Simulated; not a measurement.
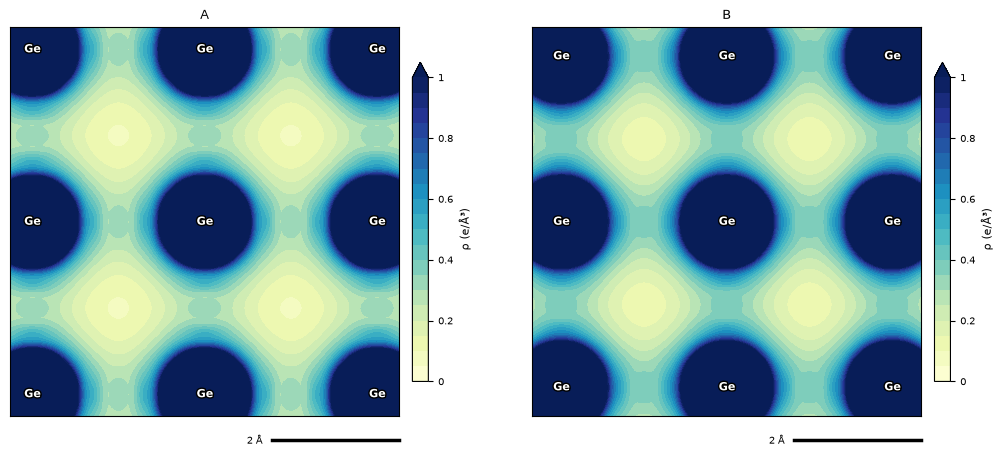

Ge. The valence pseudo-density of two cells that differ in size, on the (001) plane of each (indices in the axes of the calculation cell), at one length scale and on one colour scale; one has 17.7 and the other 20.1 Å³ an atom.

Level of theory: DFT, r2SCAN, plane waves (500 eV) with PAW, scalar-relativistic.

In a PAW calculation such maps are meaningful between the atoms, not at the nuclei.

> Which is the denser cell? Describe the effect of the change.

Panel B is the smaller cell, by 12 % in volume. From the larger cell to the smaller, the shortest Ge–Ge contact goes from 2.72 to 2.61 Å, and the density at its midpoint from 0.35 to 0.4 e/Å³; the pressure goes from −2.8 to 8 GPa.

Of two timed runs behind this (r2SCAN equation of state), the shorter took 5.2 s of wall time and the longer 5.5 s, on one thread of Intel Xeon Platinum 8259CL (Skylake/Cascade Lake). The hosts were shared with other jobs. The program was a development build.
